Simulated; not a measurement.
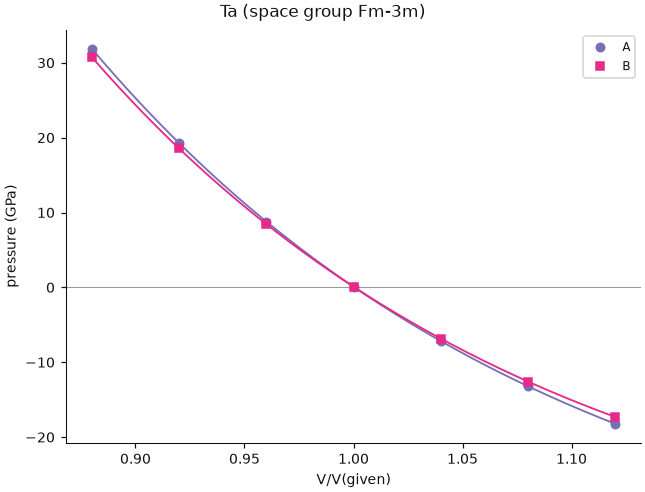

The picture above shows the pressure against V/V(given), with one curve for each functional, for Ta (space group Fm-3m). The labels are replaced by letters. In alphabetical order the cases are: PBE; r2SCAN.

Method: plane-wave DFT, scalar-relativistic PAW made under PBE with cores redone for the functional, no dispersion; the given relaxed cell is scaled uniformly, energy at zero smearing counts from the unscaled cell, pressure at the given Fermi-Dirac smearing is positive in compression. All runs: no spin polarisation.

smearing width 0.1 eV; k mesh 14×14×14.

### Which letter stands for which functional?

A: r2SCAN; B: PBE.

Time and hardware: 14 timed runs behind this needed 1.7 to 6.5 s of wall time each (median 3.9 s), on one thread of Intel Xeon Platinum 8259CL (Skylake/Cascade Lake). The hosts were shared with other jobs. The program was a development build.
